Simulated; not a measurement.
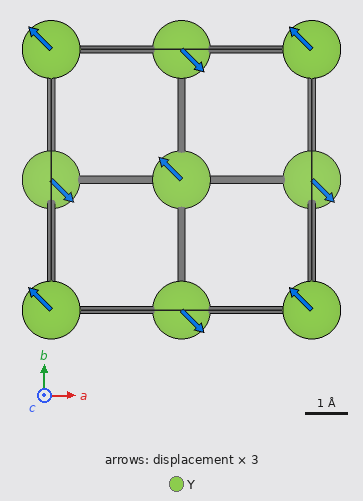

This is a relaxation of crystalline Y (a generated structure, set up in I4_1/amd). The starting structure is drawn; blue arrows show the displacements (the part carried along by the change of the cell is left out), magnified 3 times.

A ball-and-stick model of the conventional cell (2 times the calculation's cell), seen along the c axis. Lengths and directions refer to the drawn axes.

Phase: beta-Sn type.

Method: DFT, r2SCAN, plane waves (500 eV) with PAW, scalar-relativistic.

The input:
```yaml
crystal:
  lattice:
    - [-3.166246263, 3.166246263, 1.7287704596]
    - [3.166246263, -3.166246263, 1.7287704596]
    - [3.166246263, 3.166246263, -1.7287704596]
  atoms:
    - { symbol: "Y", position: [0.0, 0.0, 0.0] }
    - { symbol: "Y", position: [0.75, 0.25, 0.5] }
hamiltonian:
  xc: r2scan
  pseudopotentials:
    kind: paw
    paw:
      "Y": "pseudopotentials/Y.paw"
basis:
  ecutwfc: 500
  fft_grid_basis: typed
kpoints:
  mp_grid: { grid: [10, 10, 7], shift: [0, 0, 0] }
magnetization:
  spin_polarized: false
scf:
  occupations: { method: fermi_dirac, width: 0.1 }
relax:
  max_steps: 60
  f_tol: 0.01
  cell: {}
```

Command:
```bash
dft run input.yaml --threads 1 --pin off --max-ram 3584MiB --backend cpu --events-out ev --progress --plain --runs-dir out
```

Question: Describe the change and its energy.

Answer: The largest moves relative to the cell, 0.26 Å, are those of Y1 and Y2. Y2 goes along [1 −1 0]. The volume changes by −3.1 %, with a = b 6.332 → 6.799 Å (+7.4 %), c 3.458 → 3.681 Å (+6.5 %), α 90.0° → 74.4°, β 90.0° → 74.4°, γ 90.0° → 56.0°. Among the contacts that change: Y1–Y1 4.800 → 3.683 Å, Y1–Y2 4.093 → 3.566 Å, Y1–Y2 (another image) 3.282 → 3.561 Å, Y1–Y1 (another image) 3.458 → 3.681 Å. New near contacts form: Y1–Y1 (4.80 → 3.68 Å), Y2–Y2 (4.80 → 3.68 Å). The space group (tolerance 0.01 Å) goes from I4_1/amd (No. 141) to C2/c (No. 15). After 16 accepted moves (19 points after the start) the energy has fallen by 0.880 eV per cell of the calculation. The largest force component goes from 0.0015 to 0.00054 eV/Å. Pressure: −1.57 GPa at the start and −0.01 GPa at the end. The line search rejected the trial step at point 15 of the run, counted from 0. The SCF was repeated twice at an unchanged geometry on a basis and grid sized afresh for the cell, which shifted the energy by 13.3 meV per cell of the calculation at most.

Timing: the r2SCAN relaxation behind this (2 atoms in its input) took 11 min of wall time on one thread of Intel Xeon Platinum 8259CL (Skylake/Cascade Lake). The host was shared with other jobs. The program was a development build.
